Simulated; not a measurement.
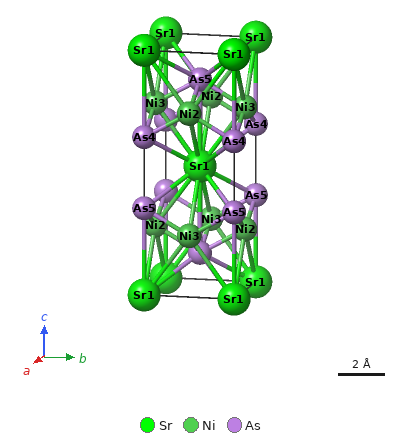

The structure as given in the input (ball-and-stick view of the cell 2 times as large as that of the calculation, set on its symmetry axes, seen slightly off an axis; atoms are numbered from 1 in the order of the input).

**Band-structure calculation of SrNi2As2**

- system: SrNi2As2 (I4/mmm, 5 atoms in the cell)
- method: DFT r2SCAN, scalar-relativistic, plane waves, PAW, no spin polarisation

Figures and captions count atoms from 1; the log counts them from 0 in places.

## Output
```
basis.fft_grid_basis auto: the FFT boxes are laid along the combinations [[1, 0, 1], [0, 1, 1], [0, 0, 1]] of the cell's own vectors, 4.076, 4.076 and 6.205 Å long. The dense box has 30×30×48 points. Along the cell's own vectors, as sized, it would have 48×48×48, 2.56 times as many. Of the 16 symmetry operations that the crystal satisfies within crystal.symmetry.tolerance (time reversal apart; of a slab, those that keep its plane) the dense box along the cell's own vectors carries 16, and the one as laid loses 12 of those. basis.fft_grid_basis: typed keeps the cell's own vectors: state it where this run's energies or levels are differenced outside the engine with another run's, or held beside a run that keeps those vectors.
scf.n_extra_bands = 22 over 38 filled bands (N_el = 76.0): the run solves 60 bands
Engine: dft, aarch64-unknown-linux-gnu
Pseudopotentials: kind: paw
Pseudopotential: Sr, paw, valence charge 10, recommended cutoff 500 eV (meta_gga), Sr.paw
Pseudopotential: Ni, paw, valence charge 18, recommended cutoff 500 eV (meta_gga), Ni.paw
Pseudopotential: As, paw, valence charge 15, recommended cutoff 500 eV (meta_gga), As.paw
Functional definition: r2SCAN
  parameter k0 = 0.174
  parameter k1 = 0.065
  parameter a1 = 4.9479
  exchange = r2scan_x(k0 = k0, k1 = k1, a1 = a1)
  correlation = r2scan_c
Crystal: 5 atoms, lattice volume = 91.308 Å³
Basis set: ecut = 500 eV, 2365 PW (Γ), FFT grids on a1+a3, a2+a3, a3, exchange–correlation on 120×120×192 points (64 copies of the dense FFT grid, shifted against one another)
Bands: 60, of which v1, the nominal top of the filled ones, is band 38 counted from 1 (37 counted from 0)
Symmetry: 16 space group operations
Space group: I4/mmm (ITA 139), of the structure as read, at distance tolerance 4.5e-5 Å
k-points: 244 of 2744
Non-local potential: Sr, projectors of the file, l = 0: 3, l = 1: 2, l = 2: 2
Non-local potential: Ni, projectors of the file, l = 0: 3, l = 1: 2, l = 2: 3, l = 3: 1
Non-local potential: As, projectors of the file, l = 0: 2, l = 1: 2, l = 2: 3, l = 3: 1
PAW form: soft (Blöchl's): semilocal exchange-correlation on the pseudo side does not see the compensation charge
PAW frozen core: Sr, regenerated for the run's functional (the file was generated under x = pbe(κ = 0.804, μ = 0.2195149727645171), c = pbe(β = 0.06672455060314922))
PAW frozen core: Ni, regenerated for the run's functional (the file was generated under x = pbe(κ = 0.804, μ = 0.2195149727645171), c = pbe(β = 0.06672455060314922))
PAW frozen core: As, regenerated for the run's functional (the file was generated under x = pbe(κ = 0.804, μ = 0.2195149727645171), c = pbe(β = 0.06672455060314922))
PAW one-centre angular grid: Sr, 302 points (default); XC on 160 Gauss nodes
PAW one-centre angular grid: Ni, 590 points (default); XC on 160 Gauss nodes
PAW one-centre angular grid: As, 590 points (default); XC on 160 Gauss nodes
Initial density: superposition of atomic densities (neutral atoms: chi_scale 0, normalization atom), corrected by the library's trained network
Initial wavefunctions: pseudopotential atomic-orbital guess
Functional: x = r2scan, c = r2scan; τ floored in thin density (d = 2e-4 eV/Å³)
SCF iter   1: F=—  HF=-24978.376247 eV  |F-HF|=—  |Δ(HF+E_count)|=         —  Δρ=2.53e-2  dr2=5.78e-1  dr2_τ=1.03e-1  ethr=1.77e-3  ⟨swp⟩=6.2  Hψ=63462  notcnv=0  defer=2617
preconditioner: auto → Kerker (q_TF=auto, 2.646 Å⁻¹)  [metal: Δε(μ)=0.003 eV  Ē_g=14.927 eV  σ=0.050 eV  W_gap=0.03  n_scr=32 (ndim 8)  ℏωp=24.0 eV  f_vac=0.002  D(μ)=3.11/eV (n_scr^D=32)]
SCF iter   2: F=—  HF=-24978.569418 eV  |F-HF|=—  |Δ(HF+E_count)|=   1.93e-1  Δρ=2.47e-2  dr2=3.54e-1  dr2_τ=3.44e-3  ethr=7.61e-4  ⟨swp⟩=2.7  Hψ=21642  notcnv=0  defer=3606
SCF iter   3: F=—  HF=-24978.521737 eV  |F-HF|=—  |Δ(HF+E_count)|=   4.77e-2  Δρ=7.42e-3  dr2=6.60e-2  dr2_τ=2.53e-4  ethr=4.66e-4  ⟨swp⟩=2.4  Hψ=15726  notcnv=0  defer=3606
SCF iter   4: F=—  HF=-24978.513194 eV  |F-HF|=—  |Δ(HF+E_count)|=   8.54e-3  Δρ=1.88e-3  dr2=8.91e-3  dr2_τ=8.69e-5  ethr=8.68e-5  ⟨swp⟩=2.0  Hψ=17853  notcnv=0  defer=3584
SCF iter   5: F=—  HF=-24978.511723 eV  |F-HF|=—  |Δ(HF+E_count)|=   1.47e-3  Δρ=1.84e-3  dr2=3.29e-3  dr2_τ=3.41e-5  ethr=1.17e-5  ⟨swp⟩=2.0  Hψ=13915  notcnv=0  defer=3584
SCF iter   6: F=—  HF=-24978.511176 eV  |F-HF|=—  |Δ(HF+E_count)|=   5.48e-4  Δρ=8.39e-4  dr2=6.12e-4  dr2_τ=3.03e-6  ethr=4.32e-6  ⟨swp⟩=2.0  Hψ=15111  notcnv=0  defer=3584
SCF iter   7: F=—  HF=-24978.511166 eV  |F-HF|=—  |Δ(HF+E_count)|=   9.48e-6  Δρ=1.77e-4  dr2=4.05e-5  dr2_τ=3.27e-7  ethr=8.05e-7  ⟨swp⟩=1.2  Hψ=11139  notcnv=0  defer=3584
SCF iter   8: F=—  HF=-24978.511165 eV  |F-HF|=—  |Δ(HF+E_count)|=   1.42e-6  Δρ=1.02e-4  dr2=6.73e-6  dr2_τ=1.96e-8  ethr=5.32e-8  ⟨swp⟩=3.0  Hψ=18802  notcnv=0  defer=3584
SCF iter   9: F=—  HF=-24978.511165 eV  |F-HF|=—  |Δ(HF+E_count)|=   8.37e-8  Δρ=1.54e-5  dr2=4.31e-7  dr2_τ=9.56e-9  ethr=8.86e-9  ⟨swp⟩=2.0  Hψ=15689  notcnv=0  defer=3584
SCF iter  10: F=—  HF=-24978.511165 eV  |F-HF|=—  |Δ(HF+E_count)|=   5.99e-8  Δρ=1.34e-5  dr2=1.84e-7  dr2_τ=8.66e-10  ethr=1.32e-10  ⟨swp⟩=13.9  Hψ=89678  notcnv=0
SCF iter  11: F=-24978.511165 eV  HF=-24978.511165 eV  |F-HF|=5.52e-9  |Δ(HF+E_count)|=   5.20e-9  Δρ=3.14e-6  dr2=9.70e-9  dr2_τ=1.46e-10  ethr=1.32e-10  ⟨swp⟩=4.7  Hψ=45709  notcnv=0
SCF 1 converged in 11 iterations: F = -24978.511165 eV  dr2 = 9.70e-9
  greatest PAW one-centre occupation: 1.001 electrons in one spin orbital (limit 2), on the Ni atom at site 2 (counted from 0), in its partial waves of l = 1
```

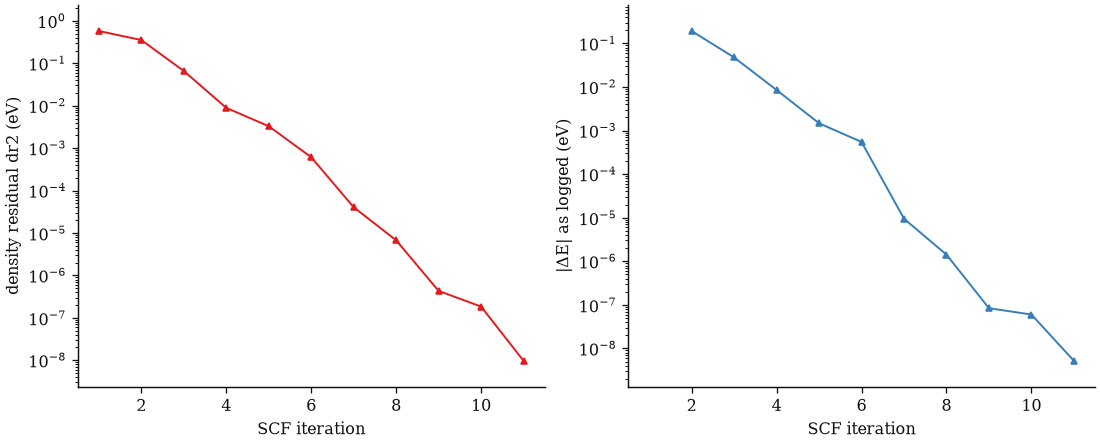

Convergence of the self-consistent field: density residual dr2 and size of the energy change against the SCF iteration. The residual falls at every step.

```
NSCF: frozen V_eff on 130 k-points
NSCF: frozen V_eff on 726 k-points
SCF converged after 11 iterations
Free energy (F): -24978.511165 eV
Harris-Foulkes:  -24978.511165 eV  (|F-HF|=5.52e-9)
Internal energy: -24978.507762 eV  (E = F + TS)
E sigma→0 (E₀):  -24978.509463 eV
Entropy (-TS):   -0.003403 eV (-0.681 meV/atom)
Fermi energy:    12.703253 eV
--- Per-component energies (eV) ---
  E_band       = -1286.008056
  E_kinetic    = 1023.690555
  E_local      = -14348.462712  (includes V_loc(G=0)·N_el)
  E_nonlocal   = 153.994866
  E_hartree    = 6587.891225
  E_xc         = -470.757719
  E_vxc        = -582.174835  (∫ρ·V_xc dr)
  E_paw        = -9711.349308  (= ΣΔE_a)
  E_vpaw       = -744.539776  (= ΣTr[D̂ρ^β])
  E_aug_tail   = 0.000456  (compensation charges beyond the density's cutoff)
  E_vtau       = 35.695654  (kinetic-family band-sum trace: ∫τ·v_τ [+ j·A + Jᵃ·Aᵃ] dr)
  E_ewald      = -8209.854135
  E_core_change = -3.660989  (= ΣΔE_core)
  E_smearing   = -0.003403  (= −TS)
  E_closure    = -0.000000  (closes the sum)
  Σ components = -24978.511165   (vs F -24978.511165, Δ=0.00e0)
--- Forces (eV/Å), atoms counted from 1 ---
  atom   1  Sr     0.00000000     0.00000000     0.00000000
  atom   2  Ni     0.00000000     0.00000000     0.00000000
  atom   3  Ni     0.00000000     0.00000000     0.00000000
  atom   4  As     0.00000000    -0.00000000     0.00118787
  atom   5  As     0.00000000    -0.00000000    -0.00118787
  max |Σ_I F_I| component: 2.17e-17 eV/Å
--- Stress (GPa, compression-positive) ---
       -0.072209       0.000000       0.000000
        0.000000      -0.072209      -0.000000
        0.000000       0.000000      -0.086068
  P = ⅓ Tr σ = -0.0768 GPa (-0.768 kbar)
--- Band table (eV; the first three rows and the last of 244) ---
  k-point 0: bands = ["-94.1409", "-94.1378", "-53.1075", "-53.1075", "-53.0857", "-53.0857", "-53.0603", "-53.0560", "-24.0105", "-23.7439", "-23.7387", "-23.7387", "-23.7383", "-23.7383", "-23.7355", "-23.7052", "-23.7039", "-23.6921", "-23.6892", "-5.4659", "-5.4001", "-5.4001", "-0.7327", "1.6495", "6.8631", "8.8383", "8.8383", "9.0335", "9.1823", "9.1823", "9.7002", "10.8834", "11.1510", "11.2155", "11.4256", "11.4256", "11.6944", "13.7293", "14.1211", "14.1211", "15.7075", "15.8868", "15.9884", "17.7848", "17.9220", "18.3698", "18.9620", "18.9620", "21.9018", "21.9018", "21.9987", "22.3572", "22.3572", "23.6456", "25.0796", "25.2126", "25.2126", "25.4001", "25.7102", "26.2099"]
  k-point 1: bands = ["-94.1408", "-94.1378", "-53.1076", "-53.1063", "-53.0869", "-53.0856", "-53.0602", "-53.0561", "-24.0098", "-23.7440", "-23.7388", "-23.7387", "-23.7384", "-23.7382", "-23.7354", "-23.7051", "-23.7038", "-23.6921", "-23.6893", "-5.4614", "-5.4157", "-5.4085", "-0.6540", "1.6318", "6.9337", "8.7017", "8.8481", "8.9852", "9.0656", "9.2152", "9.7434", "10.8684", "11.1477", "11.1737", "11.2780", "11.3770", "11.8102", "13.2859", "13.7351", "14.7168", "15.6431", "16.3019", "16.3681", "17.7361", "18.1033", "18.3497", "18.9278", "19.1066", "20.9587", "21.6980", "21.8863", "22.1021", "22.3676", "23.3593", "25.4550", "25.5257", "25.5753", "25.9017", "26.7797", "26.8668"]
  k-point 2: bands = ["-94.1405", "-94.1381", "-53.1080", "-53.1030", "-53.0903", "-53.0854", "-53.0599", "-53.0564", "-24.0076", "-23.7440", "-23.7389", "-23.7387", "-23.7387", "-23.7380", "-23.7353", "-23.7047", "-23.7036", "-23.6918", "-23.6895", "-5.4549", "-5.4494", "-5.4322", "-0.4340", "1.5877", "7.0903", "8.4040", "8.4908", "8.8764", "9.1573", "9.2924", "9.8388", "10.8337", "11.0678", "11.1019", "11.1181", "11.2487", "11.9119", "12.8229", "13.1748", "15.5114", "15.6025", "16.7386", "17.3812", "17.3924", "18.2867", "18.5165", "18.8358", "19.4097", "19.7939", "21.3615", "21.7858", "22.3341", "22.4271", "23.0819", "25.3726", "25.8788", "26.3026", "27.3762", "28.3594", "28.6433"]
  k-point 243: bands = ["-94.1408", "-94.1378", "-53.1075", "-53.1075", "-53.0857", "-53.0857", "-53.0603", "-53.0560", "-24.0106", "-23.7448", "-23.7411", "-23.7411", "-23.7359", "-23.7359", "-23.7344", "-23.7055", "-23.7036", "-23.6919", "-23.6894", "-5.5120", "-5.4005", "-5.4005", "-0.0922", "0.7427", "7.5921", "8.8313", "8.8313", "9.0271", "9.1206", "9.1206", "9.7073", "10.6446", "11.2180", "11.5428", "11.5428", "11.6943", "12.5732", "12.8399", "13.9101", "14.5940", "14.5940", "15.0841", "17.8704", "17.9688", "18.1645", "18.2919", "18.2919", "18.6291", "18.8482", "19.1952", "19.1952", "24.0813", "24.1490", "26.5039", "26.5039", "26.9033", "27.0452", "27.0452", "27.8084", "29.1132"]
--- Löwdin populations: 5 sites ---
  site symbol       q [e]
     0     Sr      8.3941
     1     Ni     17.5545
     2     Ni     17.5545
     3     As     15.8461
     4     As     15.8461
  spilling = 0.010589 (of n_electrons = 76.000000)
--- Bader charges: 5 sites ---
  site symbol  charge [e]  shift [e]
     0     Sr      1.4208     0.0000
     1     Ni     -0.0011     0.0026
     2     Ni     -0.0011     0.0026
     3     As     -0.7092     0.0026
     4     As     -0.7094     0.0026
  estimated error of the sums over rays = 6.1e-4 e
```

## File bader_charges.tsv
```
# site	symbol	x_ang	y_ang	z_ang	partial_charge_e	electrons	volume_ang3	relative_density_drop	shared_charge_e	partial_wave_shift_e
# quadrature_error_electrons = 6.1e-4
0	Sr	0.0000	0.0000	0.0000	1.42080	36.57920	18.43	-	1.42080	0.00000
1	Ni	2.0381	0.0000	2.7476	-0.00111	28.00111	13.52	-	-0.00111	0.00263
2	Ni	0.0000	2.0381	2.7476	-0.00109	28.00109	13.52	-	-0.00109	0.00263
3	As	0.0000	0.0000	7.0943	-0.70923	33.70923	22.92	-	-0.70923	0.00263
4	As	0.0000	0.0000	3.8962	-0.70936	33.70936	22.92	-	-0.70936	0.00263
```

## File populations.tsv
```
# site	symbol	l	j	q
# orbitals = lowdin
# n_electrons = 76.000000
# spilling = 0.010589
0	Sr	0_4S	-	1.977842
0	Sr	0_5S	-	0.427263
0	Sr	1_4P	-	5.989029
1	Ni	0_3S	-	1.993661
1	Ni	0_4S	-	0.593812
1	Ni	1_3P	-	5.996167
1	Ni	2_3D	-	8.970818
2	Ni	0_3S	-	1.993661
2	Ni	0_4S	-	0.593812
2	Ni	1_3P	-	5.996167
2	Ni	2_3D	-	8.970818
3	As	0_4S	-	1.740861
3	As	1_4P	-	4.106527
3	As	2_3D	-	9.998690
4	As	0_4S	-	1.740861
4	As	1_4P	-	4.106527
4	As	2_3D	-	9.998690
```

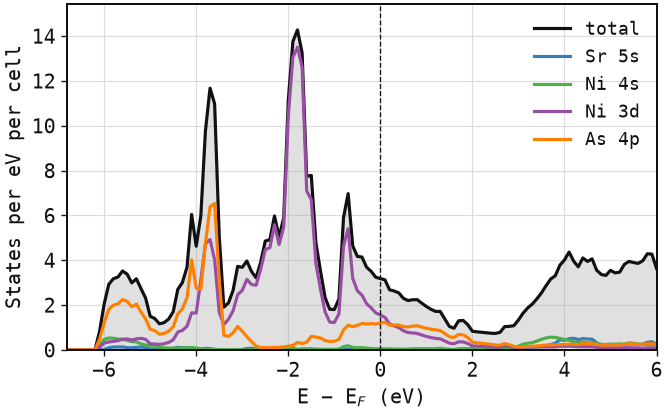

Density of states (projected on Löwdin-orthogonalised atomic shells), with energies from the Fermi level. There are states at the Fermi level: a metal at this level of theory.

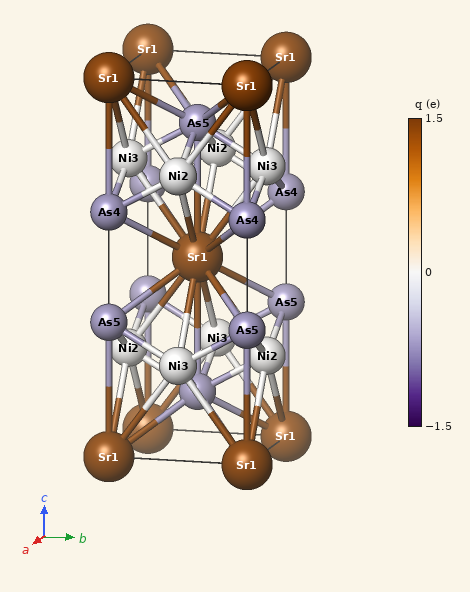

Bader charges, as the colour of each atom (ball-and-stick view of the cell 2 times as large as that of the calculation, set on its symmetry axes, seen slightly off an axis; atoms are numbered from 1 in the order of the input). By element: Sr +1.42, Ni 0.00 and As −0.71 e.

The run was set up as follows.

## The input
```yaml
crystal:
  lattice:
    - [-2.0381284696, 2.0381284696, 5.4952105372]
    - [2.0381284696, -2.0381284696, 5.4952105372]
    - [2.0381284696, 2.0381284696, -5.4952105372]
  atoms:
    - { symbol: Sr, position: [0.0, 0.0, 0.0] }
    - { symbol: Ni, position: [0.25, 0.75, 0.5] }
    - { symbol: Ni, position: [0.75, 0.25, 0.5] }
    - { symbol: As, position: [0.6454945359, 0.6454945359, 0.0] }
    - { symbol: As, position: [0.3545054641, 0.3545054641, 0.0] }
basis:
  ecutwfc: 500
  ecutrho_ratio: 4
kpoints:
  mp_grid: { grid: [14, 14, 14] }
  band_path:
    path:
      - [[0.0, 0.0, 0.0], [0.0, 0.0, 0.5], [0.25, 0.25, 0.25], [0.0, 0.5, 0.0], [0.0, 0.0, 0.0], [0.5, 0.5, -0.5], [0.28439018, 0.71560982, -0.28439018]]
      - [[-0.28439018, 0.28439018, 0.28439018], [0.0, 0.0, 0.0]]
      - [[0.0, 0.0, 0.5], [-0.06878036, 0.06878036, 0.5]]
      - [[0.5, 0.5, -0.06878036], [0.5, 0.5, -0.5]]
    npoints: 14
hamiltonian:
  xc: r2scan
scf:
  occupations: { method: gaussian, width: 0.05 }
  n_extra_bands: 22
output:
  forces: true
  stress: true
  eigenvalues: true
  populations: true
  dos: { projected: true, de: 0.02, nscf_kmesh: { grid: [21, 21, 21] } }
  bader: true
```

Command:
```bash
dft run input.yaml --threads 2 --pin off --max-ram 5120MiB --backend cpu --events-out ev --progress --plain --runs-dir out
```

## Key numbers

```csv
quantity,value
outcome,converged
space group (tolerance 0.01 Å),I4/mmm (139)
electrons treated,76
free energy,−24978.5112 eV
Fermi energy,12.703 eV
gap on the k-point mesh,none (metallic)
pressure,−0.08 GPa
largest force (length of the vector),0.001 eV/Å
hardware,"2 threads of Arm Neoverse V2, 24 GiB of memory available, shared host"
wall time,4.1 min (CPU time 8.3 min)
peak memory,2.8 GiB
```

## Notes

The run has no spin polarisation, so a magnetic state may lie lower.
